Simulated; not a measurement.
## A series of single points on Pt

System: Pt (Fd-3m, 2 atoms in the cell).
Method: DFT, revPBE, plane waves (420 eV) with PAW, scalar-relativistic, no spin polarisation.

The 5 runs differ only in the geometry, by an even scaling of the cell at fixed fractional positions.

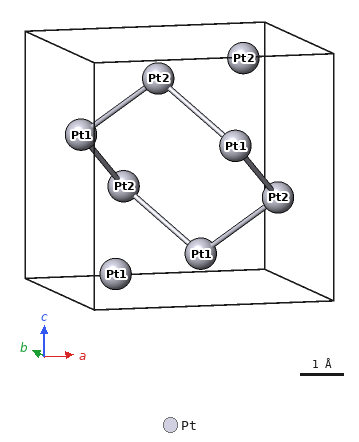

Figure 1. The structure of run 3 (ball-and-stick view of the cell 4 times as large as that of the calculation, set on its symmetry axes, seen slightly off an axis; atoms are numbered from 1 in the order of the input).

### Input of run 3
```yaml
crystal:
  lattice:
    - [0.0, 2.9075463163, 2.9075463163]
    - [2.9075463163, 0.0, 2.9075463163]
    - [2.9075463163, 2.9075463163, 0.0]
  atoms:
    - { symbol: Pt, position: [0.125, 0.125, 0.125] }
    - { symbol: Pt, position: [0.875, 0.875, 0.875] }
hamiltonian:
  xc: revpbe
  pseudopotentials:
    kind: paw
    paw:
      Pt: "pseudopotentials/Pt.paw"
basis:
  ecutwfc: 420
  fft_grid_basis: typed
kpoints:
  mp_grid: { grid: [11, 11, 11], shift: [0, 0, 0] }
magnetization:
  spin_polarized: false
scf:
  occupations: { method: fermi_dirac, width: 0.1 }
  lower_state_search: "off"
output:
  stress: true
```

Lattice vectors (Å) and fractional positions of run 3:
```
   0.000000    2.907546    2.907546
   2.907546    0.000000    2.907546
   2.907546    2.907546    0.000000
Pt  0.125000  0.125000  0.125000
Pt  0.875000  0.875000  0.875000
```

Run 2 differs from it as follows:
```diff
-    - [0.0, 2.9075463163, 2.9075463163]
-    - [2.9075463163, 0.0, 2.9075463163]
-    - [2.9075463163, 2.9075463163, 0.0]
+    - [0.0, 2.8682503327, 2.8682503327]
+    - [2.8682503327, 0.0, 2.8682503327]
+    - [2.8682503327, 2.8682503327, 0.0]
```

### Results, with one run withheld

| run | volume per atom (Å³) | free energy per atom, from the lowest run given (meV) | pressure (GPa) |
| --- | --- | --- | --- |
| 1 | 22.613 | 61.87 | 10.98 |
| 2 | 23.597 | ? | ? |
| 3 | 24.580 | 0.00 | 0.04 |
| 4 | 25.563 | 11.52 | −3.63 |
| 5 | 26.546 | 42.84 | −6.45 |

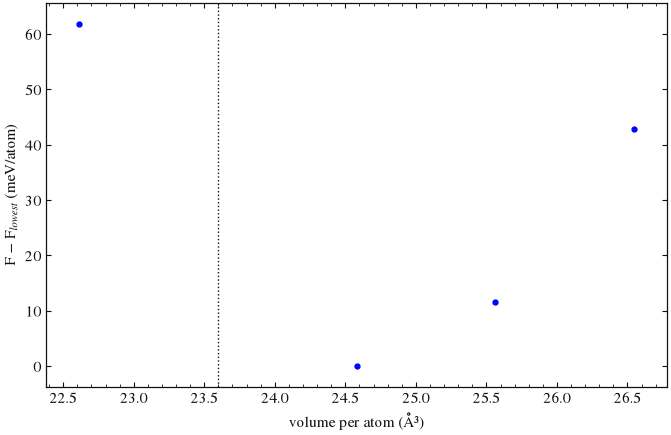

Figure 2. Free energy per atom of the runs given; the dotted line marks run 2.

Fit the runs given and predict run 2.

A quadratic polynomial in V^(−2/3) (the Birch–Murnaghan form), fitted to the 4 runs given, misses them by at most 0.43 meV per atom. With x = V^(−2/3) − 0.11774 Å⁻², it reads F = 0.47247 − 1022.3 x + 1.287e+06 x² (meV per atom). At run 2 it gives 15.28 meV per atom, and the run itself gives 14.23. The slope of the fit gives a pressure −dF/dV of 4.84 GPa there, and the run prints 4.81 GPa. The fit has its minimum at 24.627 Å³ per atom, where V d²F/dV² gives 104 GPa: the bulk modulus at this level, since symmetry fixes the shape and the positions.

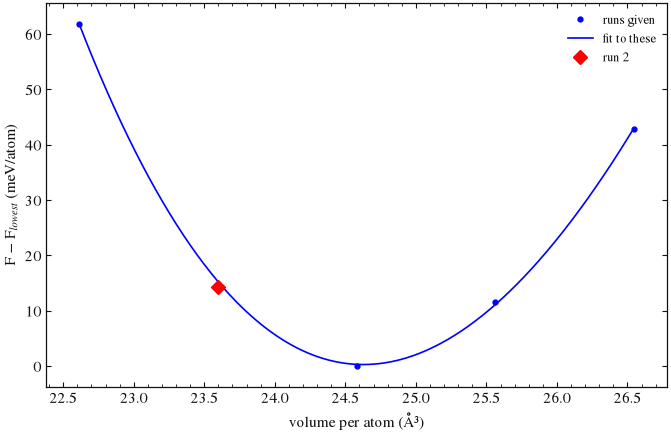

Figure 3. The fit and the withheld run.

### Output, shortened to warnings, some set-up lines, iterations and results (run 2)
```
Basis set: ecut = 420 eV, 941 PW (Γ)
Symmetry: 48 space group operations
k-points: 56 of 1331
Initial density: superposition of atomic densities (neutral atoms: chi_scale 0, normalization atom), corrected by the library's trained network
[...]
SCF iter   1: F=—  HF=-25063.680275 eV  |F-HF|=—  |Δ(HF+E_count)|=         —  Δρ=4.16e-3  dr2=1.74e-3  ethr=1.77e-3  ⟨swp⟩=5.3  Hψ=5107  notcnv=0
SCF iter   2: F=—  HF=-25063.684729 eV  |F-HF|=—  |Δ(HF+E_count)|=   4.45e-3  Δρ=7.95e-4  dr2=1.87e-4  ethr=4.83e-6  ⟨swp⟩=2.8  Hψ=3060  notcnv=0
SCF iter   3: F=—  HF=-25063.684803 eV  |F-HF|=—  |Δ(HF+E_count)|=   7.38e-5  Δρ=2.88e-4  dr2=3.98e-5  ethr=5.20e-7  ⟨swp⟩=2.0  Hψ=2150  notcnv=0
SCF iter   4: F=—  HF=-25063.684802 eV  |F-HF|=—  |Δ(HF+E_count)|=   7.19e-7  Δρ=5.53e-5  dr2=7.55e-7  ethr=1.11e-7  ⟨swp⟩=2.0  Hψ=1790  notcnv=0
SCF iter   5: F=-25063.684805 eV  HF=-25063.684804 eV  |F-HF|=1.25e-7  |Δ(HF+E_count)|=   2.57e-6  Δρ=1.44e-5  dr2=6.37e-8  ethr=2.10e-9  ⟨swp⟩=2.0  Hψ=1835  notcnv=0
SCF iter   6: F=-25063.684805 eV  HF=-25063.684805 eV  |F-HF|=1.86e-9  |Δ(HF+E_count)|=   1.76e-7  Δρ=1.36e-6  dr2=5.12e-10  ethr=1.77e-10  ⟨swp⟩=2.0  Hψ=4311  notcnv=0
SCF 1 converged in 6 iterations: F = -25063.684805 eV  dr2 = 5.12e-10
SCF converged after 6 iterations
Free energy (F): -25063.684805 eV
Harris-Foulkes:  -25063.684805 eV  (|F-HF|=1.86e-9)
Internal energy: -25063.532313 eV  (E = F + TS)
E sigma→0 (E₀):  -25063.608559 eV
Entropy (-TS):   -0.152491 eV (-76.246 meV/atom)
Fermi energy:    13.127267 eV
--- Per-component energies (eV) ---
  E_band       = -617.992779
  E_kinetic    = 1273.575261
  E_local      = -4700.666384  (includes V_loc(G=0)·N_el)
  E_nonlocal   = 399.801734
  E_hartree    = 1794.855814
  E_xc         = -521.498790
  E_vxc        = -601.901186  (∫ρ·V_xc dr)
  E_paw        = -18928.473670  (= ΣΔE_a)
  E_vpaw       = -578.513048  (= ΣTr[D̂ρ^β])
  E_aug_tail   = 0.000402  (compensation charges beyond the density's cutoff)
  E_ewald      = -4381.072655
  E_core_change = -0.054026  (= ΣΔE_core)
  E_smearing   = -0.152491  (= −TS)
  E_closure    = 0.000000  (closes the sum)
  Σ components = -25063.684805   (vs F -25063.684805, Δ=0.00e0)
--- Stress (GPa, compression-positive) ---
        4.806255       0.000000      -0.000000
       -0.000000       4.806255       0.000000
       -0.000000      -0.000000       4.806255
  P = ⅓ Tr σ = 4.8063 GPa (48.063 kbar)
```

Notes: Spin–orbit coupling is left out, which matters for Pt.

Cost: 5 timed runs behind this (revPBE equation of state; inputs of 2 atoms) took 1.4 to 1.5 s of wall time each (median 1.4 s), on 2 threads of Arm Neoverse V1. The hosts were shared, and the program was a development build.
